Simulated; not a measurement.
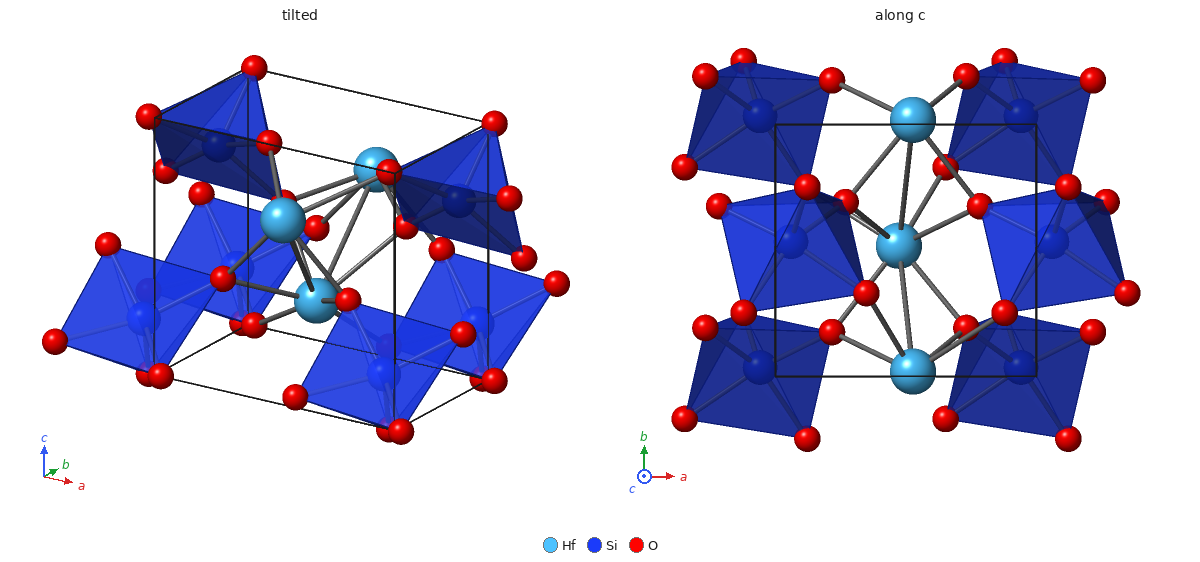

This polyhedral model is shown slightly off an axis and along the c axis. The frame is the conventional unit cell; atoms at its boundary are shown with their periodic copies. Some neighbours outside the box are added.

HfSiO4, space group P2_1 (No. 4), a = 4.99 Å, b = 4.77 Å, c = 5.03 Å, α = 90.00°, β = 97.73°, γ = 90.00°.

Level of theory and settings: DFT, r2SCAN, plane waves, PAW, cutoff 500 eV, k-points about 0.22 Å⁻¹ apart, Fermi-Dirac smearing of 0.02 eV, no spin polarisation.

Metal or not?

An insulator at this level, with a gap of 3.33 eV, direct.

Provenance: a structure type filled with these elements by a generator (whether the compound takes this form wasn't checked). This is the structure after a relaxation with the program, DFT, r2SCAN, plane waves, PAW.

Run time: the r2SCAN relaxation behind this (12 atoms in its input) took 46 s on one NVIDIA H100 GPU, with 2 threads of AMD EPYC 7R13 (Zen 3). The host was shared, and the program was a development build.
